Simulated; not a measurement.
# YbPd$_{3}$: 7 runs along one coordinate

System: YbPd$_{3}$ (Pm-3m, 4 atoms in the cell).
Method: DFT PBEsol, scalar-relativistic, plane waves, PAW, no spin polarisation.

The 7 runs differ only in the geometry, by an even scaling of the cell at fixed fractional positions.

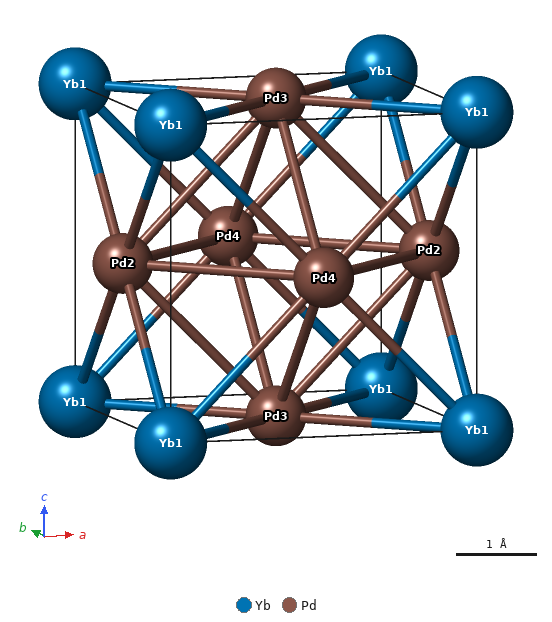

Figure 1. The structure of run 4 (ball-and-stick view of the cell of the calculation, seen slightly off an axis; atoms are numbered from 1 in the order of the input).

### Input of run 4
```yaml
crystal:
  lattice:
    - [4.0415351191, 0.0, 0.0]
    - [0.0, 4.0415351191, 0.0]
    - [0.0, 0.0, 4.0415351191]
  atoms:
    - { symbol: Yb, position: [0.0, 0.0, 0.0] }
    - { symbol: Pd, position: [0.0, 0.5, 0.5] }
    - { symbol: Pd, position: [0.5, 0.5, 0.0] }
    - { symbol: Pd, position: [0.5, 0.0, 0.5] }
basis:
  ecutwfc: 420
  ecutrho_ratio: 4
kpoints:
  mp_grid: { grid: [8, 8, 8] }
hamiltonian:
  xc: pbesol
scf:
  occupations: { method: gaussian, width: 0.05 }
output:
  forces: true
  stress: true
  eigenvalues: true
```

Command:
```bash
dft run input.yaml --threads 4 --pin off --max-ram 4096MiB --backend cpu --events-out ev --progress --plain --runs-dir out
```

Lattice vectors (Å) and fractional positions of run 4:
```
   4.041535    0.000000    0.000000
   0.000000    4.041535    0.000000
   0.000000    0.000000    4.041535
Yb  0.000000  0.000000  0.000000
Pd  0.000000  0.500000  0.500000
Pd  0.500000  0.500000  0.000000
Pd  0.500000  0.000000  0.500000
```

Run 5 differs from it as follows:
```diff
-    - [4.0415351191, 0.0, 0.0]
-    - [0.0, 4.0415351191, 0.0]
-    - [0.0, 0.0, 4.0415351191]
+    - [4.0594442201, 0.0, 0.0]
+    - [0.0, 4.0594442201, 0.0]
+    - [0.0, 0.0, 4.0594442201]
```

### Results, with one run withheld

| run | volume per atom (Å³) | free energy per atom, from the lowest run given (meV) | pressure (GPa) |
| --- | --- | --- | --- |
| 1 | 15.820 | 12.48 | 6.32 |
| 2 | 16.150 | 2.99 | 2.97 |
| 3 | 16.479 | 0.00 | 0.00 |
| 4 | 16.504 | 0.02 | −0.20 |
| 5 | 16.724 | ? | ? |
| 6 | 16.809 | 2.75 | −2.62 |
| 7 | 17.138 | 10.57 | −4.93 |

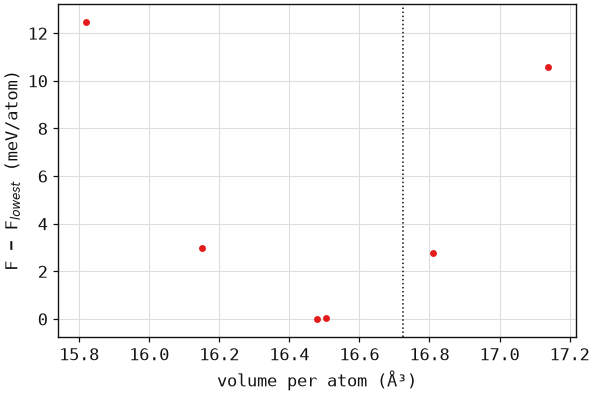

Figure 2. Free energy per atom of the runs given; the dotted line marks run 5.

Estimate the energy of run 5 from the others.

A cubic polynomial in V^(−2/3) (the Birch–Murnaghan form), fitted to the 6 runs given, misses them by under 0.01 meV per atom. With x = V^(−2/3) − 0.15445 Å⁻², it reads F = 0.0020501 + 42.258 x + 6.7668e+05 x² + 2.3311e+06 x³ (meV per atom). At run 5 it gives 1.53 meV per atom, and the run itself gives 1.54. The slope of the fit gives a pressure −dF/dV of −1.98 GPa there, and the run prints −1.98 GPa. The fit has its minimum at 16.480 Å³ per atom, where V d²F/dV² gives 139 GPa: the bulk modulus at this level, since symmetry fixes the shape and the positions.

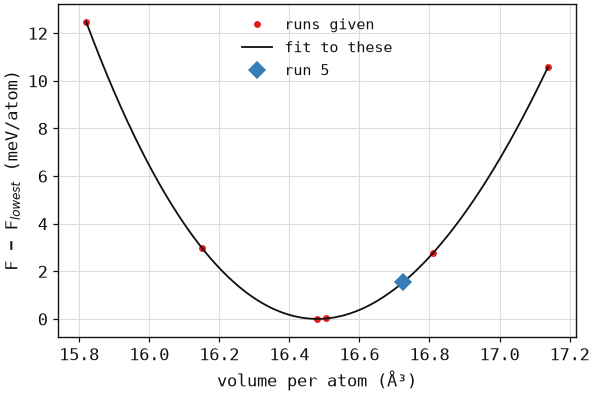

Figure 3. The fit and the withheld run.

### Output, shortened to warnings, some set-up lines, iterations and results (run 5)
```
Basis set: ecut = 420 eV, 1357 PW (Γ), exchange–correlation on 60×60×60 points (8 copies of the dense FFT grid, shifted against one another)
Symmetry: 48 space group operations
k-points: 35 of 512
Initial density: superposition of atomic densities (neutral atoms: chi_scale 0, normalization atom), corrected by the library's trained network
[...]
SCF iter   1: F=—  HF=-34399.030092 eV  |F-HF|=—  |Δ(HF+E_count)|=         —  Δρ=3.13e-2  dr2=8.29e-1  ethr=1.77e-3  ⟨swp⟩=6.1  Hψ=6335  notcnv=0  defer=16
SCF iter   2: F=—  HF=-34398.998280 eV  |F-HF|=—  |Δ(HF+E_count)|=   3.18e-2  Δρ=9.10e-3  dr2=7.90e-2  ethr=1.06e-3  ⟨swp⟩=1.7  Hψ=2250  notcnv=0  defer=44
SCF iter   3: F=—  HF=-34398.991446 eV  |F-HF|=—  |Δ(HF+E_count)|=   6.83e-3  Δρ=1.85e-3  dr2=1.96e-3  ethr=1.01e-4  ⟨swp⟩=1.9  Hψ=2082  notcnv=0  defer=88
SCF iter   4: F=—  HF=-34398.991078 eV  |F-HF|=—  |Δ(HF+E_count)|=   3.68e-4  Δρ=2.69e-4  dr2=3.85e-5  ethr=2.51e-6  ⟨swp⟩=2.0  Hψ=2672  notcnv=0  defer=88
SCF iter   5: F=—  HF=-34398.991076 eV  |F-HF|=—  |Δ(HF+E_count)|=   1.58e-6  Δρ=1.09e-4  dr2=1.13e-5  ethr=4.94e-8  ⟨swp⟩=2.1  Hψ=2908  notcnv=0  defer=88
SCF iter   6: F=—  HF=-34398.991078 eV  |F-HF|=—  |Δ(HF+E_count)|=   2.05e-6  Δρ=1.25e-4  dr2=1.49e-5  ethr=1.45e-8  ⟨swp⟩=2.1  Hψ=2591  notcnv=0  defer=88
SCF iter   7: F=—  HF=-34398.991076 eV  |F-HF|=—  |Δ(HF+E_count)|=   2.09e-6  Δρ=2.77e-5  dr2=1.14e-6  ethr=1.45e-8  ⟨swp⟩=2.1  Hψ=2291  notcnv=0  defer=88
SCF iter   8: F=—  HF=-34398.991076 eV  |F-HF|=—  |Δ(HF+E_count)|=   1.68e-7  Δρ=1.93e-5  dr2=1.96e-7  ethr=1.46e-9  ⟨swp⟩=2.3  Hψ=2509  notcnv=0  defer=88
SCF iter   9: F=-34398.991076 eV  HF=-34398.991076 eV  |F-HF|=1.16e-8  |Δ(HF+E_count)|=   1.55e-8  Δρ=3.94e-6  dr2=1.30e-8  ethr=1.28e-10  ⟨swp⟩=9.8  Hψ=7386  notcnv=0
SCF 1 converged in 9 iterations: F = -34398.991076 eV  dr2 = 1.30e-8
SCF converged after 9 iterations
Free energy (F): -34398.991076 eV
Harris-Foulkes:  -34398.991076 eV  (|F-HF|=1.16e-8)
Internal energy: -34398.977916 eV  (E = F + TS)
E sigma→0 (E₀):  -34398.984496 eV
Entropy (-TS):   -0.013161 eV (-3.290 meV/atom)
Fermi energy:    18.504138 eV
--- Per-component energies (eV) ---
  E_band       = -270.155139
  E_kinetic    = 1912.671081
  E_local      = -10480.418928  (includes V_loc(G=0)·N_el)
  E_nonlocal   = 1190.253009
  E_hartree    = 4405.106924
  E_xc         = -671.723826
  E_vxc        = -844.969524  (∫ρ·V_xc dr)
  E_paw        = -18280.608626  (= ΣΔE_a)
  E_vpaw       = -857.904617  (= ΣTr[D̂ρ^β])
  E_aug_tail   = 0.000543  (compensation charges beyond the density's cutoff)
  E_ewald      = -12476.294860
  E_core_change = 2.036766  (= ΣΔE_core)
  E_smearing   = -0.013161  (= −TS)
  E_closure    = -0.000000  (closes the sum)
  Σ components = -34398.991076   (vs F -34398.991076, Δ=0.00e0)
--- Forces (eV/Å), atoms counted from 1 ---
  atom   1  Yb    -0.00000000     0.00000000    -0.00000000
  atom   2  Pd     0.00000000    -0.00000000    -0.00000000
  atom   3  Pd     0.00000000     0.00000000     0.00000000
  atom   4  Pd     0.00000000    -0.00000000     0.00000000
  max |Σ_I F_I| component: 2.06e-28 eV/Å
--- Stress (GPa, compression-positive) ---
       -1.976525       0.000000       0.000000
        0.000000      -1.976525       0.000000
        0.000000       0.000000      -1.976525
  P = ⅓ Tr σ = -1.9765 GPa (-19.765 kbar)
```

Timing: 7 timed runs behind this (PBEsol single point; inputs of 4 atoms) needed 1.8 to 2.1 s of wall time each (median 1.9 s), on 4 threads (processor not recorded). The program was a development build.
